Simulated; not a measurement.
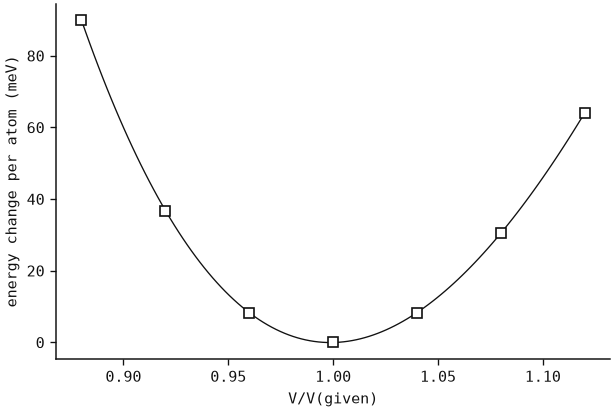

Plotted: energy change per atom against V/V(given) for Zr, space group Pm-3m (No. 221).

Cell as given: a = 2.864 Å, b = 2.864 Å, c = 2.864 Å, α = 90.00°, β = 90.00°, γ = 90.00°; 1 atom.

Calculation: plane-wave DFT, scalar-relativistic PAW made under PBE with cores redone for the functional, no dispersion; the given relaxed cell is scaled uniformly, energy at zero smearing counts from the unscaled cell, pressure at the given Fermi-Dirac smearing is positive in compression. Level: PBEsol, no spin polarisation.

wave cutoff 420 eV; smearing width 0.1 eV; k mesh 12×12×12.

V(given) is 23.50 Å³/atom.

This calculation gives: equilibrium volume 23.47 Å³/atom and bulk modulus 71.3 GPa.

Now the level changes from PBEsol to LDA, each curve being scaled from that level's own relaxed cell. The second calculation uses k mesh 13×13×13. What happens?

The equilibrium volume falls from 23.47 to 22.88 Å³/atom (−2.5 %) and the bulk modulus rises from 71.3 to 77.9 GPa (+9.3 %).

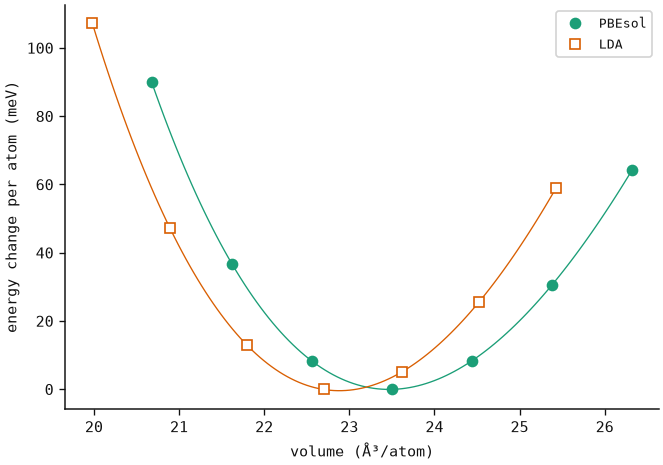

The two results together.

V0 and the bulk modulus come from third-order Birch–Murnaghan fits.

Time and hardware: 14 timed runs behind this needed 0.69 to 1.6 s of wall time each (median 0.92 s), on 2 threads of Arm Neoverse V1. The hosts were shared, so the times are rough. The program was a development build.
